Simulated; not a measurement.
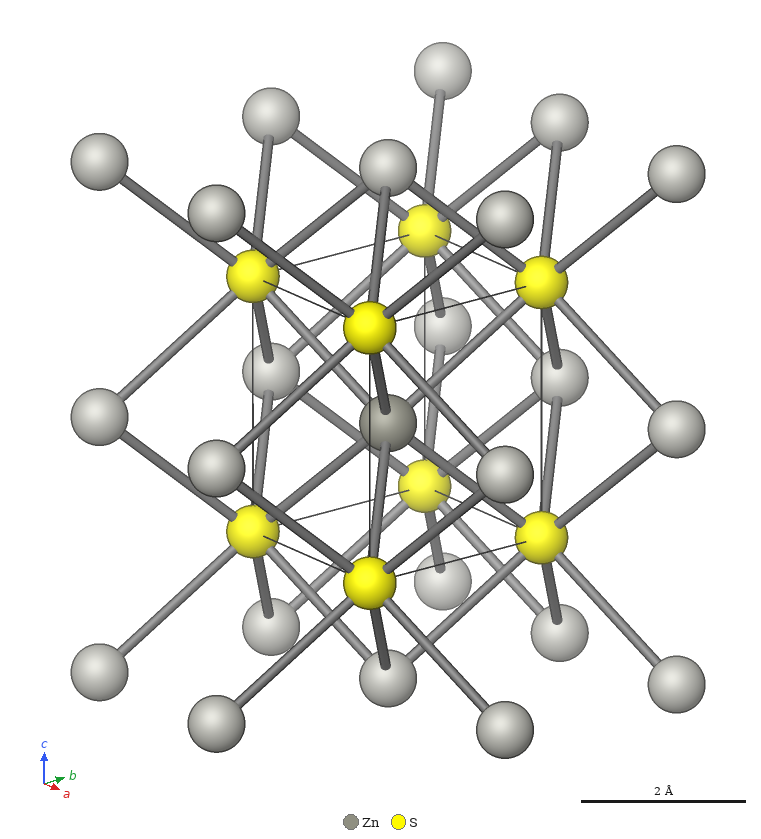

Drawn in the ball-and-stick manner and seen slightly off an axis. Atoms at the boundary of the conventional unit cell (the box) are drawn once for each face, edge or corner they touch. Atoms of adjacent cells appear where they bond to atoms in the box, in fainter colours. Cell: a = 3.55 Å, b = 3.55 Å, c = 3.18 Å, α = 90.00°, β = 90.00°, γ = 120.00°.

Its origin is a structure type filled with these elements by a generator (whether the compound takes this form wasn't checked). Earlier steps of the study may have refined or changed the cell and positions. It was the input of a calculation with the program.

### Describe the arrangement of the atoms.

The compound is ZnS. The symmetry is that of P-6m2 (No. 187), on a primitive hexagonal lattice. Prototype: tungsten carbide (WC) type. It has 2 atoms to the cell (1 Zn, 1 S). The Zn atoms are each bonded to six S in a distorted trigonal prismatic arrangement at about 2.6 Å. Each S atom is coordinated by six Zn in a distorted trigonal prismatic arrangement at about 2.6 Å. The bonds build a three-dimensional framework.

Electronic-structure method: DFT PBE, scalar-relativistic, plane waves, PAW. Parameters: plane waves up to 420 eV, Brillouin-zone sampling on an 18×18×18 mesh, Gaussian smearing of 0.1 eV, no spin polarisation.

### What does the calculation say: metal or gapped?

No gap: in this calculation bands cross the Fermi level.

### What net charge does each kind of atom have (Bader)?

Zn +0.90 e; S -0.90 e.

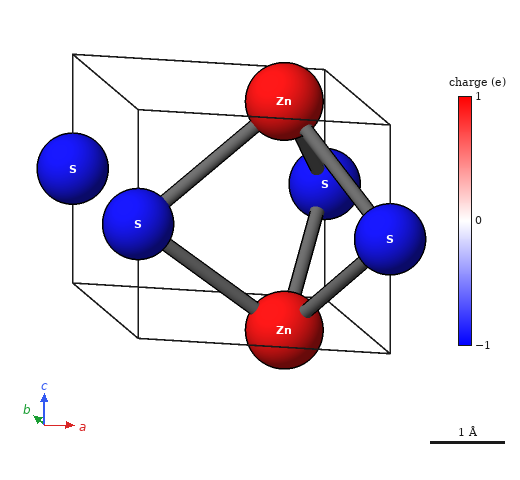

The atoms coloured by those charges. The run's cell of 2 atoms is drawn, so axes and origin can differ from the first picture.

### Does the calculation find this structure at rest?

Yes. All forces vanish to within 0.01 eV/Å. The pressure is 0.0 GPa, close to zero.

The PBE single point behind this (2 atoms in its input) took 57 s of wall time on one thread of Arm Neoverse V1, with a peak memory of 0.48 GiB. Command: `dft run input.yaml --threads 1 --pin off --max-ram 2560MiB --backend cpu --events-out ev --progress --plain --runs-dir out`. The host was shared, and the program was a development build.
